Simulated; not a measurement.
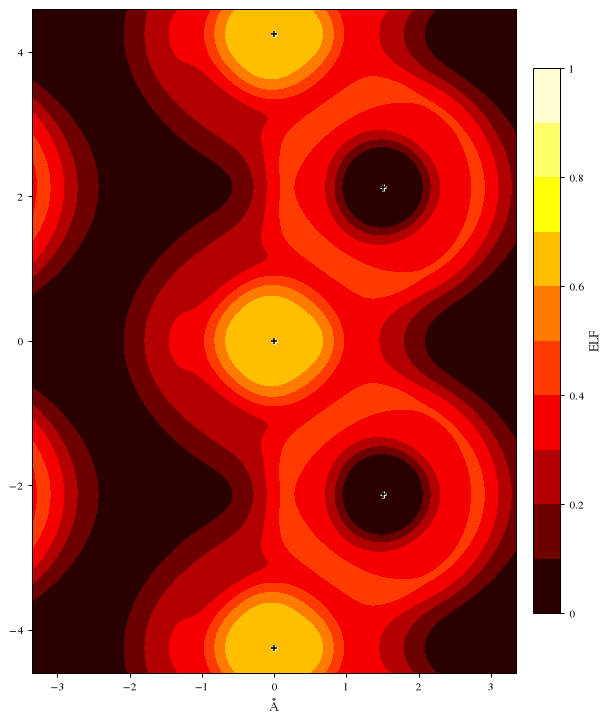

The electron localisation function on a plane through atoms (crosses mark nuclei in the plane).

All numbers below come from an electronic-structure code, DFT PBE, spin-orbit coupling, plane waves, PAW.

Candidates:
A. SbPt, a = 6.01 Å, b = 6.01 Å, c = 6.01 Å, α = 90.00°, β = 90.00°, γ = 90.00°. Space group F-43m; started from the zincblende prototype, which need not be the ambient phase.
B. BaTe, a = 5.97 Å, b = 5.97 Å, c = 7.00 Å, α = 90.00°, β = 90.00°, γ = 120.00°. Space group P6₃/mmc; started from the wurtzite prototype, which need not be the ambient phase.

Which candidate gave the map?

Candidate A: SbPt on the (110) plane of the conventional cell, which holds Pt and Sb. Sb–Pt (2.60 Å): the ELF is about 0.45 at the midpoint.

Cost: of two timed runs behind this (PBE single point with spin-orbit coupling), the shorter took 33 s of wall time and the longer 93 s, on 2 threads of Arm Neoverse V1 or Arm Neoverse V2. Shared hosts; development build.
